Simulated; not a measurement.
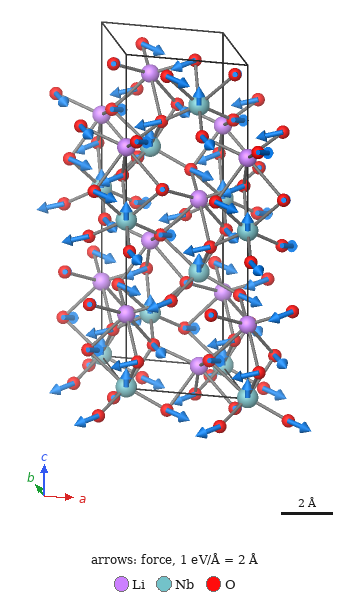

Starting geometry of solid LiNbO3 (a generated structure, set up in R3c) with the computed forces as blue arrows. A ball-and-stick model of the conventional cell (3 times the calculation's cell), seen slightly off an axis. Lengths and directions refer to the drawn axes.

The calculation used DFT, PBE, plane-wave PAW, default files, scalar-relativistic. Set-up: plane-wave cutoff 420 eV; k-point mesh 7 × 7 × 7; occupations fermi dirac; smearing width 0.02 eV; no spin polarisation; atoms relaxed in a fixed cell; force threshold 0.02 eV/Å; at most 60 steps.

### What follows when this structure is relaxed?

It isn't relaxed: the largest force vector, on O atoms, is 0.56 eV/Å. The final displacements follow the starting forces only in part (cosine between the two patterns 0.81). The largest moves, 0.037 Å, are those of O atoms. Largest moves by element: O 0.037 Å, Li 0.005 Å, Nb 0.004 Å. The cell doesn't change. Near-neighbour distances that change, for instance: Li–O 2.022 → 1.991 Å, Nb–O 1.859 → 1.882 Å. The space group stays R3c (No. 161). The energy falls by 5.4 meV per atom in 4 geometry steps. Largest force component: 0.53 eV/Å at the start, 0.011 eV/Å at the end.

The run behind this (10 atoms in its input) needed 24 s of wall time on 4 threads of Intel Xeon Platinum 8259CL (Skylake/Cascade Lake), with a peak memory of 0.63 GiB. Command: `dft run input.yaml --threads 4 --pin off --max-ram 8192MiB --backend cpu --events-out ev --progress --plain --runs-dir out`. The host was shared with other jobs. The program was a development build.
